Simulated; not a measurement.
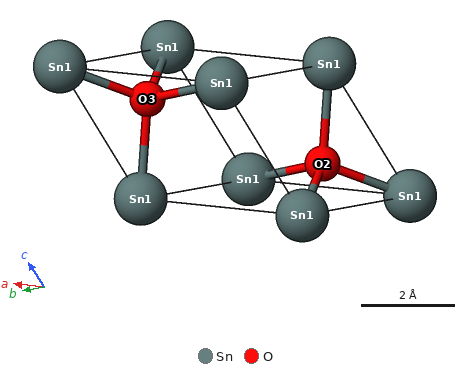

Figure 1. The structure as given in the input (ball-and-stick view of the reduced cell, seen at an oblique angle; atoms are numbered from 1 in the order of the input). Near neighbours in the crystal (not all of them lie inside the picture): Sn has 8 O at 2.18 to 2.20 Å; O has 4 Sn at 2.18 to 2.20 Å.

# SnO₂: a changed input and its effect

System: SnO₂ (Immm, 3 atoms in the cell).
Method of run A: DFT, r2SCAN, plane waves, PAW, no spin polarisation.

The structure was built on a prototype by a generator. The geometry comes from this level: r2SCAN (a point of a series of strains). Text and figures count atoms from 1; the logs count them from 0 in places.

## Input, run A
```yaml
crystal:
  lattice:
    - [-0.0187476556, 2.5334669704, 2.5334669704]
    - [2.5334669704, -0.0187476556, 2.5334669704]
    - [2.5147193148, 2.5147193148, 0.0]
  atoms:
    - { symbol: Sn, position: [0.0, 0.0, 0.0] }
    - { symbol: O, position: [0.2504051804, 0.2504051804, 0.2495948196] }
    - { symbol: O, position: [0.7495948196, 0.7495948196, 0.7504051804] }
kpoints:
  mp_grid: { grid: [8, 8, 8] }
  band_path:
    path:
      - [0.0, 0.0, 0.0]
      - [0.5, 0.0, 0.5]
      - [0.625, 0.25, 0.625]
      - [0.375, 0.375, 0.75]
      - [0.5, 0.5, 0.5]
      - [0.5, 0.25, 0.75]
    npoints: 1
hamiltonian:
  xc: r2scan
scf:
  occupations: { method: fixed }
  n_extra_bands: 4
output:
  forces: true
  stress: true
  eigenvalues: true
```

Hardware: 4 threads of an Arm (aarch64) CPU, shared host.

## Output, shortened to warnings, some set-up lines, iterations and results (run A)
```
Basis set: ecut = 500 eV, 869 PW (Γ), exchange–correlation on 108×108×108 points (64 copies of the dense FFT grid, shifted against one another)
Symmetry: 8 space group operations
k-points: 95 of 512
Initial density: superposition of atomic densities (neutral atoms: chi_scale 0, normalization atom), corrected by the library's trained network
[...]
SCF iter   1: F=—  HF=-7175.309007 eV  |F-HF|=—  |Δ(HF+E_count)|=         —  Δρ=1.55e-2  dr2=7.70e-2  dr2_τ=1.45e-1  ethr=1.77e-3  ⟨swp⟩=4.0  Hψ=7077  notcnv=0  defer=151
SCF iter   2: F=—  HF=-7175.373037 eV  |F-HF|=—  |Δ(HF+E_count)|=   6.40e-2  Δρ=8.30e-3  dr2=7.68e-3  dr2_τ=2.96e-3  ethr=2.96e-4  ⟨swp⟩=2.2  Hψ=3338  notcnv=0  defer=186
SCF iter   3: F=—  HF=-7175.372016 eV  |F-HF|=—  |Δ(HF+E_count)|=   1.02e-3  Δρ=3.18e-3  dr2=1.71e-3  dr2_τ=1.18e-4  ethr=2.95e-5  ⟨swp⟩=2.0  Hψ=2365  notcnv=0  defer=190
SCF iter   4: F=—  HF=-7175.371918 eV  |F-HF|=—  |Δ(HF+E_count)|=   9.80e-5  Δρ=1.24e-3  dr2=2.06e-4  dr2_τ=1.38e-5  ethr=6.59e-6  ⟨swp⟩=2.0  Hψ=1805  notcnv=0  defer=190
SCF iter   5: F=—  HF=-7175.371913 eV  |F-HF|=—  |Δ(HF+E_count)|=   4.91e-6  Δρ=2.96e-4  dr2=1.01e-5  dr2_τ=8.45e-7  ethr=7.94e-7  ⟨swp⟩=1.0  Hψ=1615  notcnv=0  defer=13
SCF iter   6: F=—  HF=-7175.371914 eV  |F-HF|=—  |Δ(HF+E_count)|=   6.71e-7  Δρ=4.89e-5  dr2=3.24e-7  dr2_τ=2.53e-8  ethr=3.87e-8  ⟨swp⟩=1.1  Hψ=1695  notcnv=0
SCF iter   7: F=-7175.371914 eV  HF=-7175.371914 eV  |F-HF|=1.55e-11  |Δ(HF+E_count)|=   1.98e-8  Δρ=2.62e-6  dr2=8.41e-10  dr2_τ=5.27e-11  ethr=3.85e-10  ⟨swp⟩=5.9  Hψ=7114  …
SCF 1 converged in 7 iterations: F = -7175.371914 eV  dr2 = 8.41e-10
NSCF: frozen V_eff on 6 k-points
SCF converged after 7 iterations
Free energy (F): -7175.371914 eV
Harris-Foulkes:  -7175.371914 eV  (|F-HF|=1.55e-11)
Internal energy: -7175.371914 eV  (E = F + TS)
E sigma→0 (E₀):  -7175.371914 eV
Fermi energy:    11.432883 eV
--- Per-component energies (eV) ---
  E_band       = -27.103958
  E_kinetic    = 544.596513
  E_local      = -1182.953383  (includes V_loc(G=0)·N_el)
  E_nonlocal   = 65.611174
  E_hartree    = 648.213127
  E_xc         = -518.529039
  E_vxc        = -311.990304  (∫ρ·V_xc dr)
  E_paw        = -4492.657559  (= ΣΔE_a)
  E_vpaw       = -458.190904  (= ΣTr[D̂ρ^β])
  E_aug_tail   = 0.002073  (compensation charges beyond the density's cutoff)
  E_vtau       = 19.394661  (kinetic-family band-sum trace: ∫τ·v_τ [+ j·A + Jᵃ·Aᵃ] dr)
  E_ewald      = -2240.326257
  E_core_change = 0.671438  (= ΣΔE_core)
  E_smearing   = -0.000000  (= −TS)
  E_closure    = 0.000000  (closes the sum)
  Σ components = -7175.371914   (vs F -7175.371914, Δ=0.00e0)
--- Forces (eV/Å), atoms counted from 1 ---
  atom   1  Sn     0.00000000     0.00000000    -0.00000000
  atom   2  O      0.00000000     0.00000000     0.00143846
  atom   3  O      0.00000000     0.00000000    -0.00143846
  max |Σ_I F_I| component: 4.34e-18 eV/Å
--- Stress (GPa, compression-positive) ---
        0.066208       0.252289       0.000000
        0.252289       0.066208      -0.000000
        0.000000       0.000000       0.051724
  P = ⅓ Tr σ = 0.0614 GPa (0.614 kbar)
```

For run B the input was changed thus:
```diff
-  xc: r2scan
+  xc: pbe
-  occupations: { method: fixed }
+  occupations: { method: fermi_dirac, width: 0.02 }
```

Predict how the results change.

The total energies belong to different methods, so their difference says nothing on which is more stable or more accurate. The gap on the mesh goes from 0.84 to 0.29 eV. The pressure goes from 0.06 to 9.34 GPa. The functional changes from r2SCAN to PBE. The SCF takes 6 iterations against 7. The default cutoff goes from 500 to 420 eV with the change. The plane waves at Γ go from 869 to 619.

## Output, shortened to warnings, some set-up lines, iterations and results (run B)
```
Basis set: ecut = 420 eV, 619 PW (Γ), exchange–correlation on 48×48×48 points (8 copies of the dense FFT grid, shifted against one another)
Symmetry: 8 space group operations
k-points: 95 of 512
Initial density: superposition of atomic densities (neutral atoms: chi_scale 0, normalization atom), corrected by the library's trained network
[...]
SCF iter   1: F=—  HF=-7158.188150 eV  |F-HF|=—  |Δ(HF+E_count)|=         —  Δρ=5.52e-3  dr2=9.13e-3  ethr=1.77e-3  ⟨swp⟩=6.0  Hψ=8132  notcnv=0
SCF iter   2: F=—  HF=-7158.186010 eV  |F-HF|=—  |Δ(HF+E_count)|=   2.14e-3  Δρ=3.00e-3  dr2=2.03e-3  ethr=3.51e-5  ⟨swp⟩=2.2  Hψ=3428  notcnv=0
SCF iter   3: F=—  HF=-7158.185593 eV  |F-HF|=—  |Δ(HF+E_count)|=   4.17e-4  Δρ=6.01e-4  dr2=6.32e-5  ethr=7.79e-6  ⟨swp⟩=2.0  Hψ=2571  notcnv=0
SCF iter   4: F=—  HF=-7158.185809 eV  |F-HF|=—  |Δ(HF+E_count)|=   2.16e-4  Δρ=9.35e-5  dr2=1.86e-6  ethr=2.43e-7  ⟨swp⟩=2.0  Hψ=2608  notcnv=0
SCF iter   5: F=-7158.185816 eV  HF=-7158.185816 eV  |F-HF|=4.52e-8  |Δ(HF+E_count)|=   6.61e-6  Δρ=1.16e-5  dr2=1.87e-8  ethr=7.14e-9  ⟨swp⟩=2.1  Hψ=2827  notcnv=0
SCF iter   6: F=-7158.185816 eV  HF=-7158.185816 eV  |F-HF|=1.89e-9  |Δ(HF+E_count)|=   5.75e-8  Δρ=3.09e-6  dr2=2.02e-9  ethr=7.21e-11  ⟨swp⟩=3.2  Hψ=6310  notcnv=0
SCF 1 converged in 6 iterations: F = -7158.185816 eV  dr2 = 2.02e-9
NSCF: frozen V_eff on 6 k-points
SCF converged after 6 iterations
Free energy (F): -7158.185816 eV
Harris-Foulkes:  -7158.185816 eV  (|F-HF|=1.89e-9)
Internal energy: -7158.185813 eV  (E = F + TS)
E sigma→0 (E₀):  -7158.185814 eV
Entropy (-TS):   -0.000003 eV (-0.001 meV/atom)
Fermi energy:    11.937594 eV
--- Per-component energies (eV) ---
  E_band       = -7.463971
  E_kinetic    = 543.202800
  E_local      = -1181.747893  (includes V_loc(G=0)·N_el)
  E_nonlocal   = 67.145552
  E_hartree    = 645.831529
  E_xc         = -527.957305
  E_vxc        = -282.745480  (∫ρ·V_xc dr)
  E_paw        = -4464.339153  (= ΣΔE_a)
  E_vpaw       = -444.988432  (= ΣTr[D̂ρ^β])
  E_aug_tail   = 0.004914  (compensation charges beyond the density's cutoff)
  E_ewald      = -2240.326257
  E_smearing   = -0.000003  (= −TS)
  E_closure    = -0.000000  (closes the sum)
  Σ components = -7158.185816   (vs F -7158.185816, Δ=0.00e0)
--- Forces (eV/Å), atoms counted from 1 ---
  atom   1  Sn     0.00000000     0.00000000    -0.00000000
  atom   2  O      0.00000000    -0.00000000     0.01765580
  atom   3  O      0.00000000     0.00000000    -0.01765580
  max |Σ_I F_I| component: 3.47e-18 eV/Å
--- Stress (GPa, compression-positive) ---
        9.340603       0.333412       0.000000
        0.333412       9.340603       0.000000
        0.000000      -0.000000       9.330858
  P = ⅓ Tr σ = 9.3374 GPa (93.374 kbar)
```

## The two runs side by side

| quantity | run A | run B |
| --- | --- | --- |
| outcome | converged | converged |
| free energy per atom (eV) | −2391.7906 | −2386.0619 |
| gap on the mesh (eV) | 0.84 | 0.29 |
| pressure (GPa) | 0.06 | 9.34 |
| largest force (eV/Å) | 0.001 | 0.018 |
| SCF iterations | 7 | 6 |
| irreducible k-points | 95 | 95 |
| plane waves at Γ | 869 | 619 |
| wall time (shared host) | 2.5 s | 1 s |

For run B: The cell is under a pressure of 9.3 GPa at this level, so it is not at its volume of zero pressure.
